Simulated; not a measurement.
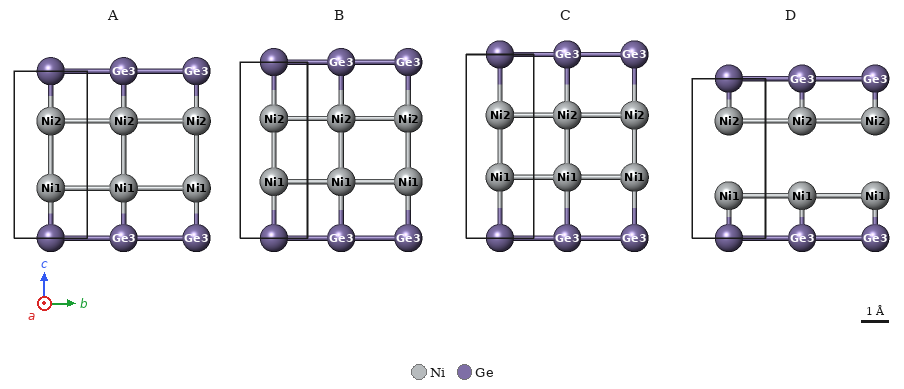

4 geometries from one relaxation of solid Ni₂Ge (a generated structure, set up in P4/mmm) (coarse preliminary run), in shuffled order. The picture is a ball-and-stick view of the cell of the calculation, repeated 1 × 3 × 1 with one cell outlined, seen along the a axis.

Method: DFT PBE, scalar-relativistic, plane waves, PAW. (plane-wave cutoff 420 eV; k-point mesh 6 × 6 × 4; occupations gaussian; smearing width 0.1 eV; collinear spin; cell and atoms relaxed; force threshold 0.04 eV/Å; at most 70 steps)

Put them in the order of the run, from the start to the converged end.

Answer. D, A, B, C. They are steps 0, 1, 3, 10, at +3860 meV per atom, +782 meV per atom, +71.2 meV per atom relative to the last. The largest moves relative to the cell, 0.45 Å, are those of Ni1 and Ni2. Ni1 goes along +c. Ge stays in place. The volume changes by −2.8 %, with a = b 2.755 → 2.532 Å (−8.1 %), c 6.004 → 6.913 Å (+15.1 %). Some distances before and after: Ni1–Ge3 1.598 → 2.287 Å, Ni1–Ni2 2.809 → 2.338 Å, Ge3–Ge3 2.755 → 2.532 Å, Ni1–Ni1 2.755 → 2.532 Å. New near contacts form: Ni1–Ni2 (2.81 → 2.34 Å). The space group stays P4/mmm (No. 123). Over 8 accepted moves (10 points after the start) the energy falls by 3860 meV per atom. The largest force component goes from 29 to 0.0037 eV/Å. Pressure: 102.73 GPa at the start and 0.09 GPa at the end. At 2 points the geometry stayed and the basis and grid were re-selected for the new cell (energy shift of 5.7 meV per atom at most each time). The program noted that the starting moments weren't kept. The run took 50 s on 1 thread of Intel(R) Xeon(R) 6975P-C (Granite Rapids), on a shared host, peak memory 0.41 GiB.

Limits of the set-up: the k-point mesh may be coarse for a cell with partly filled bands.
